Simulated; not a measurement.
**LiLaO2: density, localisation and related maps**

```
Li La O
1.0
     3.60913    0.00000    0.00000
    -1.80456    3.12560    0.00000
     0.00000    0.00000   14.95042
Li La O
3 3 6
Direct
  0.00000 0.00000 0.00000
  0.66667 0.33333 0.33333
  0.33333 0.66667 0.66667
  0.33333 0.66667 0.16667
  0.00000 0.00000 0.50000
  0.66667 0.33333 0.83333
  0.00000 0.00000 0.24745
  0.66667 0.33333 0.58079
  0.33333 0.66667 0.91412
  0.66667 0.33333 0.08588
  0.33333 0.66667 0.41921
  0.00000 0.00000 0.75255
```

Space group R-3m; started from the I-III-VI2 or I-V-VI2 ordering on rocksalt lattice prototype, which need not be the ambient phase.

Level of theory: DFT, PBEsol, plane waves, PAW.

The density is the valence pseudo-density of a PAW calculation; it isn't the true density close to the nuclei.

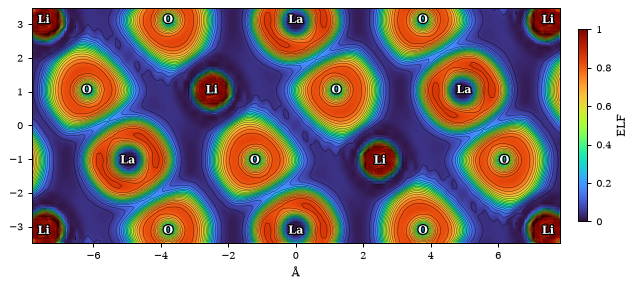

Figure 1. Electron localisation function on the (110) plane of the conventional cell.

Q: What does the map show?

A: The section cuts through Li, La and O sites. La–O (2.41 Å): the ELF is about 0.25 at the midpoint: a closed-shell, largely ionic contact. Li–O (2.45 Å): the ELF peaks at about 0.85 in the valence shell of O, 0.6 Å from its nucleus, and falls to about 0 next to Li: a largely ionic contact. The features right at Li and La lie inside the PAW spheres, where the map follows smoothed inner orbitals and isn't to be read closely.

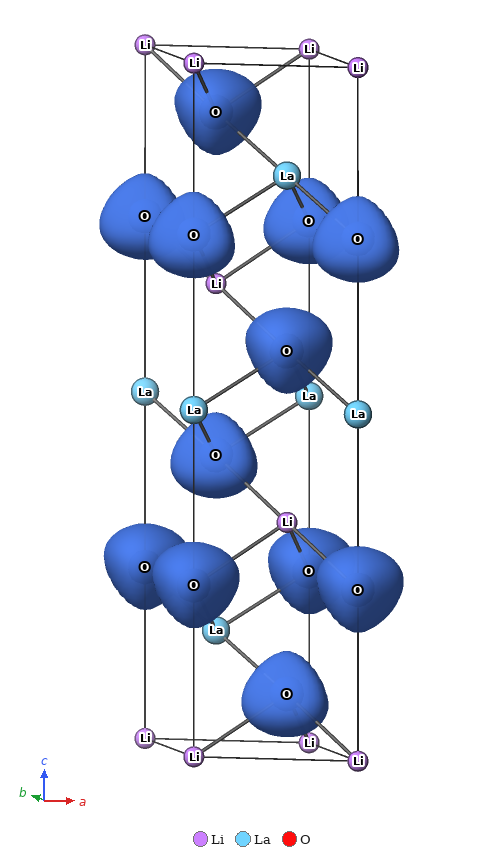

Figure 2. Isosurface of the electron localisation function at 0.7 (blue), seen slightly off an axis. Only the valence region is drawn (cores and ρ < 0.01 e/Å³ removed). Sticks mark near contacts.

Q: Where are the electrons localised?

A: At this value the surface marks out six regions wrapped around O (the valence shell of each), counted in one cell of 12 atoms. Regions shared between cells count once.

Q: Does the calculation give a band gap?

A: It is gapped, with a Kohn–Sham gap of 4.0 eV at the computed k-points (the band edges may lie off the mesh, which would make the gap smaller).

The PBEsol relaxation behind this (4 atoms in its input) took 15 s (wall time) on 2 threads of AMD EPYC 9B14 (Zen 4), with a peak memory of 0.48 GiB. Command: `dft run input.yaml --threads 2 --pin off --max-ram 2211MiB --backend cpu --events-out ev --progress --plain --runs-dir out`. The host was shared, and the program was a development build.
